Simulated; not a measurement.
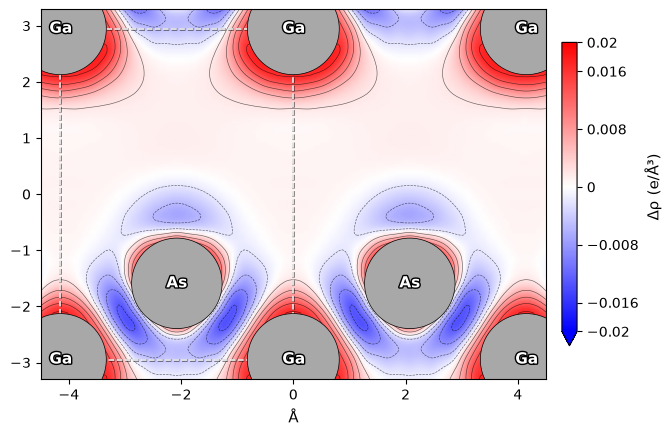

InGaAs₂. Difference of the valence pseudo-densities of two functionals at the same geometry, on the (010) plane of the calculation cell: one of HSE06 and PBEsol less the other.

Both computed with an electronic-structure code (plane waves, PAW), on the same k-point mesh. Grey discs cover the atomic cores.

### Which was subtracted from which, and what does the map show?

It is PBEsol less HSE06. Against HSE06, PBEsol gives more density around Ga (+0.011 e/Å³ on average at 1.0 Å from the nucleus) and a change of −0.011 e/Å³ at the midpoint of Ga–As.

Of two timed runs behind this (inputs of 4 atoms), the shorter took 23 s of wall time and the longer 62 s, on 8 threads of Arm Neoverse V1. The hosts were shared, and the program was a development build.
